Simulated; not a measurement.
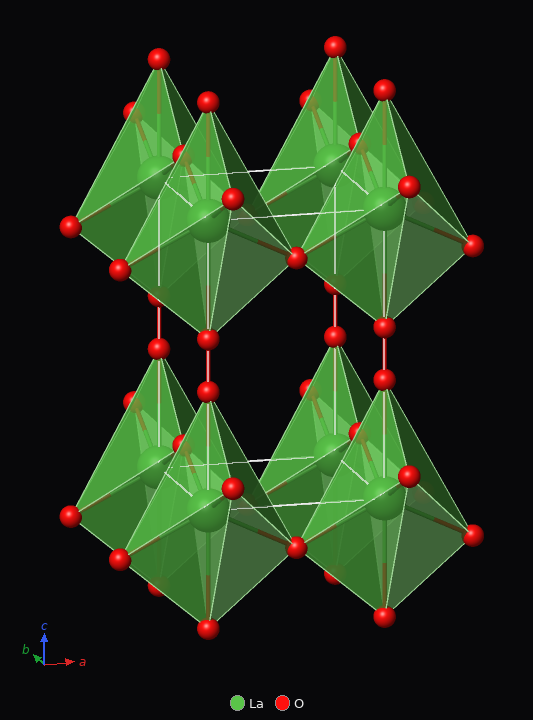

This polyhedral model is shown slightly off an axis. Atoms at the boundary of the conventional unit cell (the box) are drawn once for each face, edge or corner they touch. Some neighbours outside the box are added. Cell: a = 4.08 Å, b = 4.08 Å, c = 6.65 Å, α = 90.00°, β = 90.00°, γ = 90.00°.

The structure was taken from a random cell made by a generator, so it need not be a real form of the compound. Earlier steps of the study may have refined or changed the cell and positions. A calculation with the program used it as input.

**In words:**

The structure is one of LaO4. Symmetry: P-4m2 (No. 115), primitive tetragonal lattice. It has 5 atoms to the cell (1 La, 4 O). Around each La lie six O at about 2.3 to 2.7 Å. O takes two kinds of site: 2e with one La and one O in a nearly linear arrangement (about 2.7 Å to La, 1.2 Å to O); 2g with two La in a bent arrangement at about 2.3 Å. The bonds build a three-dimensional framework.

The calculation used DFT PBE, scalar-relativistic, plane waves, PAW, with plane-wave cutoff 420 eV, a 10×10×6 sampling of the Brillouin zone, Gaussian smearing of 0.1 eV, no spin polarisation.

**What is the band gap, if any?**

No gap: in this calculation bands cross the Fermi level.

**How are the electrons shared out in a Bader analysis?**

La +2.07 e; O -0.98 to -0.05 e.

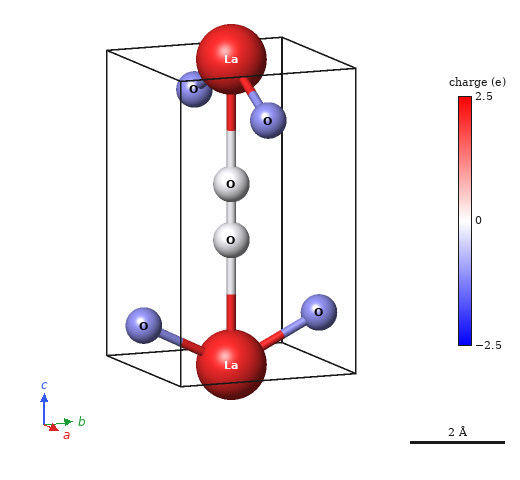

The atoms coloured by those charges. The run's cell of 5 atoms is drawn, so axes and origin can differ from the first picture.

**Are forces and stress small enough to call this relaxed?**

Yes. The largest force is 0.01 eV/Å. The pressure is 0.0 GPa, close to zero.

The PBE single point behind this (5 atoms in its input) needed 2.1 min on one thread of AMD EPYC 7R43 (Zen 3), with a peak memory of 0.62 GiB. Command: `dft run input.yaml --threads 1 --pin off --max-ram 2560MiB --backend cpu --events-out ev --progress --plain --runs-dir out`. The host was shared, and the program was a development build.
